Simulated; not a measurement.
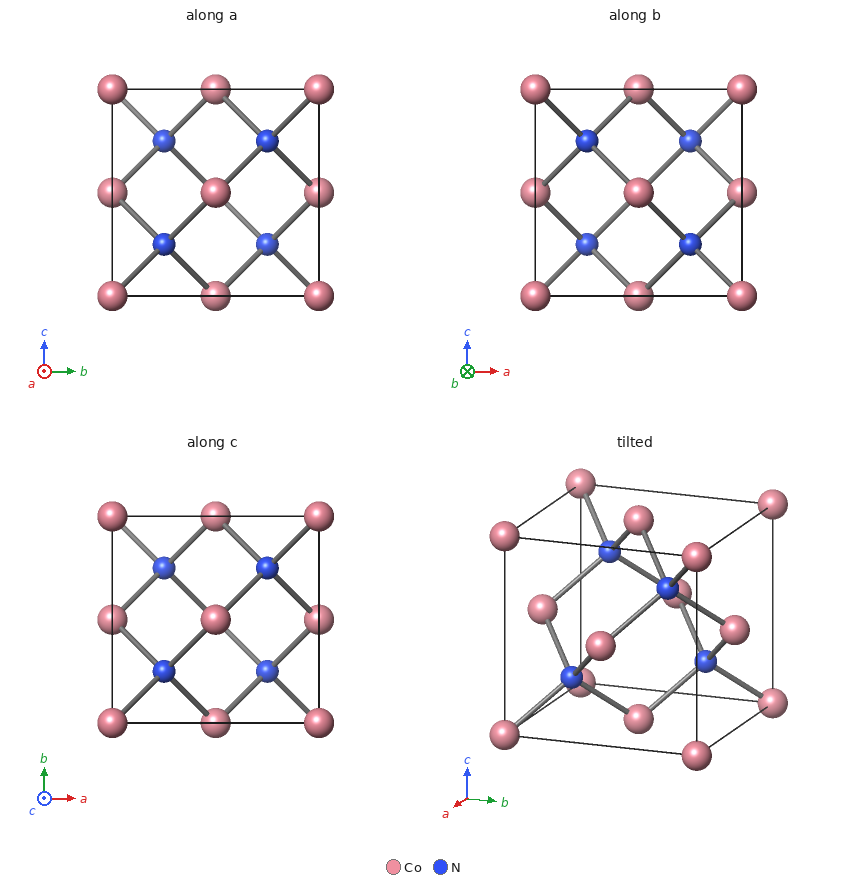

The image is a ball-and-stick drawing of a crystal, viewed along the a axis, along the b axis, along the c axis and slightly off an axis. Atoms at the boundary of the conventional unit cell (the box) are drawn once for each face, edge or corner they touch.

Lattice parameters: a = 4.2049 Å, b = 4.2049 Å, c = 4.2049 Å, α = 90.000°, β = 90.000°, γ = 90.000°.

### Convert the drawing into a CIF with its space group and independent sites.

```cif
data_structure
_symmetry_space_group_name_H-M 'F -4 3 m'
_symmetry_Int_Tables_number 216
_cell_length_a 4.2049
_cell_length_b 4.2049
_cell_length_c 4.2049
_cell_angle_alpha 90.000
_cell_angle_beta 90.000
_cell_angle_gamma 90.000
_cell_volume 74.35
loop_
_atom_site_label
_atom_site_type_symbol
_atom_site_symmetry_multiplicity
_atom_site_Wyckoff_symbol
_atom_site_fract_x
_atom_site_fract_y
_atom_site_fract_z
_atom_site_occupancy
Co1 Co 4 a 0.0000 0.0000 0.0000 1
N1 N 4 d 0.2500 0.2500 0.7500 1
```

It goes back to a structure type filled with these elements by a generator (whether the compound takes this form wasn't checked). The cell was then strained or its atoms displaced on purpose. It went into a calculation with the program.

At this level of theory the cell isn't at rest (compressed, at 8 GPa), so its distances can differ from those at equilibrium, the more so the softer the solid.

Time and hardware: the run behind this (2 atoms in its input) needed 2 min of wall time on one thread (processor not recorded). The program was a development build.
